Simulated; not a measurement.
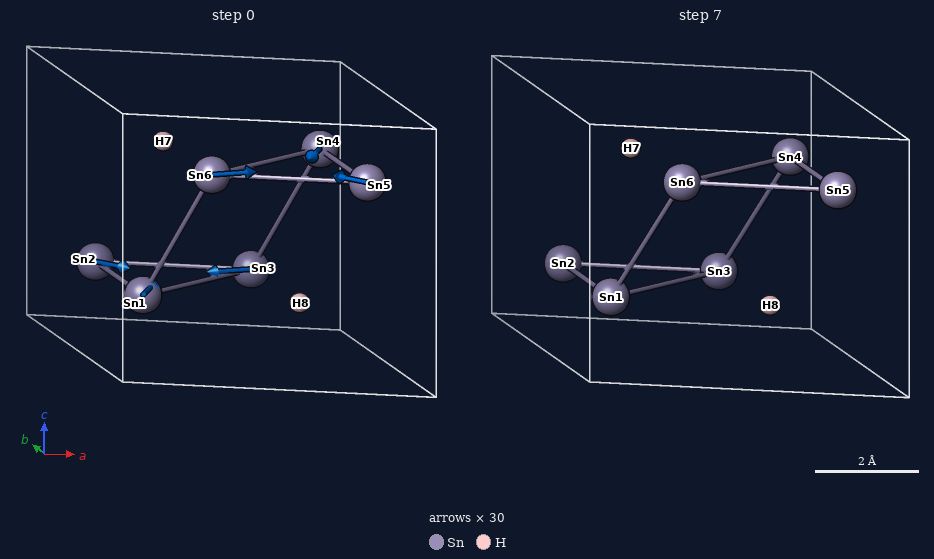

The structure of crystalline Sn₃H (a generated structure, set up in P6_3/mmc) before (left) and after (right) a relaxation, at one scale. The blue arrows give the displacements (the part carried along by the change of the cell is left out), 30 times their true length.

The picture is a ball-and-stick view of the cell of the calculation, seen slightly off an axis.

Level of theory: DFT PBE, scalar-relativistic, plane waves, PAW.

Input
```yaml
crystal:
  lattice:
    - [6.2642842872, 0.0, 0.0]
    - [-3.1321421436, 5.4250293292, 0.0]
    - [0.0, 0.0, 5.3595688219]
  atoms:
    - { symbol: Sn, position: [0.1679582775, 0.3359165549, 0.25] }
    - { symbol: Sn, position: [0.1679582775, 0.8320417225, 0.25] }
    - { symbol: Sn, position: [0.6640834451, 0.8320417225, 0.25] }
    - { symbol: Sn, position: [0.8320417225, 0.6640834451, 0.75] }
    - { symbol: Sn, position: [0.8320417225, 0.1679582775, 0.75] }
    - { symbol: Sn, position: [0.3359165549, 0.1679582775, 0.75] }
    - { symbol: H, position: [0.3333333333, 0.6666666667, 0.75] }
    - { symbol: H, position: [0.6666666667, 0.3333333333, 0.25] }
basis:
  ecutwfc: 420
kpoints:
  mp_grid: { grid: [6, 6, 8] }
hamiltonian:
  xc: pbe
scf:
  occupations: { method: gaussian, width: 0.1 }
output:
  forces: true
  stress: true
  eigenvalues: true
relax:
  adjacent_minimum: "off"
  f_tol: 0.01
  max_steps: 80
  cell: { stress_tol: 0.05 }
```

Run as
```bash
dft run input.yaml --threads 1 --pin off --max-ram 2560MiB --backend cpu --events-out ev --progress --plain --runs-dir out
```

### What changed between the two?

The energy falls by 0.124 eV per cell of the calculation in 5 accepted moves (7 points after the start). The largest force component goes from 0.22 to 0.003 eV/Å. The pressure goes from 0.28 to −0.01 GPa. The line search rejected the trial step at point 3 of the run, counted from 0. At 1 point the geometry stayed and the basis and grid were re-selected for the new cell (energy shift of 0.2 meV per cell of the calculation at most each time). The largest moves relative to the cell, 0.032 Å, are those of Sn1, Sn2, Sn3, Sn4, Sn5 and Sn6. Sn2 goes along [1 −1 0]. H stays in place. The drawn cell changes as follows: a = b 6.264 → 6.384 Å (+1.9 %), c 5.360 → 5.150 Å (−3.9 %); the volume changes by −0.2 %. Among the contacts that change: Sn1–Sn2 3.156 → 3.272 Å, Sn1–Sn5 3.241 → 3.194 Å, Sn1–Sn2 (another image) 3.108 → 3.112 Å. The space group stays P6_3/mmc (No. 194).

The PBE cell relaxation behind this (8 atoms in its input) needed 2 min of wall time on one thread of Arm Neoverse V2, with a peak memory of 0.56 GiB. The host was shared, and the program was a development build.
